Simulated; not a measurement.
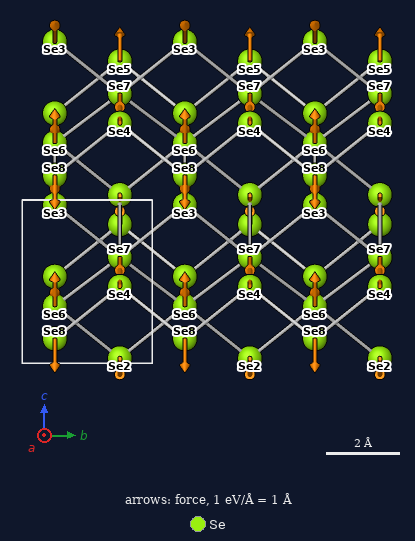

Starting geometry of solid Se (a generated structure, set up in Pnma) (coarse preliminary run) with the computed forces as orange arrows. The picture is a ball-and-stick view of the cell of the calculation, repeated 1 × 3 × 2 with one cell outlined, seen along the a axis.

All numbers below come from DFT PBE, scalar-relativistic, plane waves, PAW. (plane-wave cutoff 420 eV; k-point mesh 2 × 6 × 4; occupations gaussian; smearing width 0.1 eV; no spin polarisation; cell and atoms relaxed; force threshold 0.04 eV/Å; at most 70 steps)

**What follows when this structure is relaxed?**

It isn't relaxed: the largest force vector, on Se atoms, is 2.24 eV/Å. The final displacements have little in common with the starting forces (cosine between the two patterns −0.13). The largest moves relative to the cell, 0.90 Å, are those of Se atoms. Cell: a 7.749 → 9.742 Å (+25.7 %), b 3.586 → 4.248 Å (+18.5 %), c 4.502 → 6.331 Å (+40.6 %). Volume +109.5 %. Near-neighbour distances that change, for instance: Se–Se 3.230 → 4.968 Å, Se–Se 2.410 → 3.934 Å, Se–Se 2.385 → 3.792 Å, Se–Se 3.237 → 4.237 Å. Near contacts open: Se–Se (2.39 → 3.79 Å), Se–Se (2.41 → 3.93 Å). Bond angles that change, for instance: Se–Se–Se 77.7° → 90.1°, Se–Se–Se 102.3° → 89.9°, Se–Se–Se 95.7° → 91.1°. The space group stays Pnma (No. 62). The energy falls by 13.203 eV per cell of the calculation in 29 accepted moves (35 points after the start). The largest force component goes from 2.2 to 0.0032 eV/Å. Pressure: 68.96 GPa at the start and 0.06 GPa at the end. The line search rejected the trial steps at points 14, 27, 28, 33 of the run, counted from 0. At 2 points the geometry stayed and the basis and grid were re-selected for the new cell (energy shift of 0.342 eV per cell of the calculation at most each time). The run took 13 min on 1 thread of Arm Neoverse V1, with other jobs on the host, peak memory 0.66 GiB.
